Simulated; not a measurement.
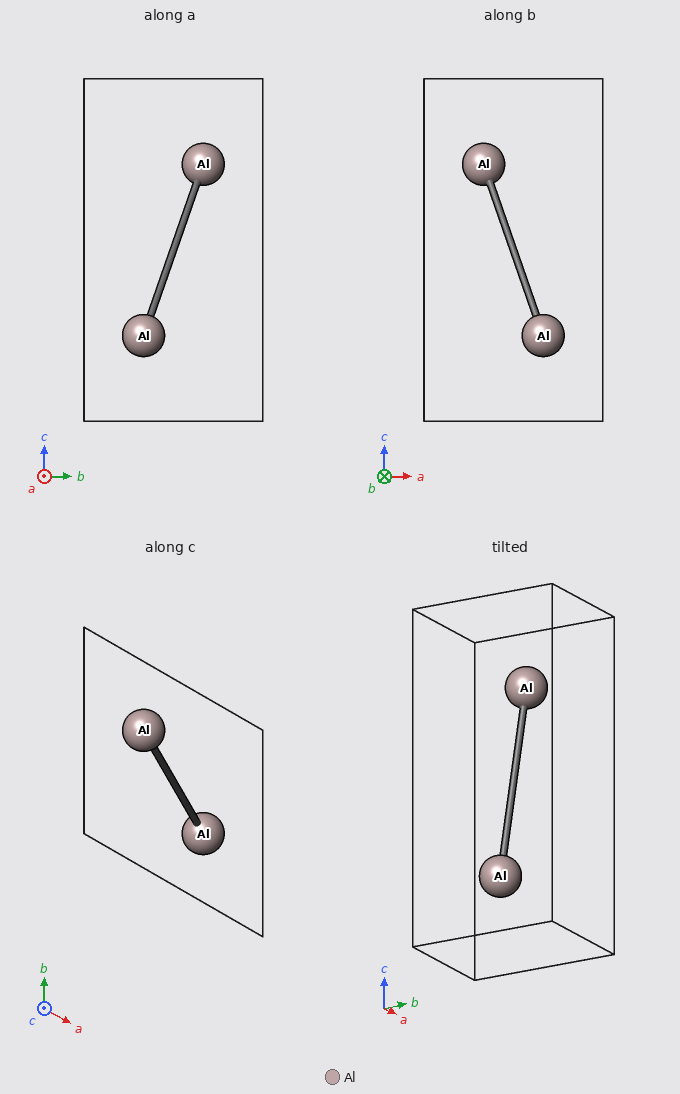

The image is a ball-and-stick drawing of a crystal, viewed along the a axis, along the b axis, along the c axis and slightly off an axis. One unit cell is outlined, and atoms on its boundary appear in each equivalent place.

Lattice parameters: a = 2.849 Å, b = 2.851 Å, c = 4.730 Å, α = 90.00°, β = 90.00°, γ = 119.98°. Put a along x and b in the xy plane.

> From the views, write a POSCAR file.

```
Al
1.0
     2.849    0.000    0.000
    -1.425    2.470    0.000
     0.000    0.000    4.730
Al
2
Direct
  0.3335 0.6668 0.7500
  0.6668 0.3332 0.2500
```

The structure comes from a textbook structure type filled with this element (whether it is the usual form wasn't checked). The picture shows the end point of a geometry optimisation with DFT PBE, scalar-relativistic, plane waves, PAW.

Timing: the PBE cell relaxation behind this (2 atoms in its input) needed 69 s of wall time on one thread (processor not recorded). The program was a development build.
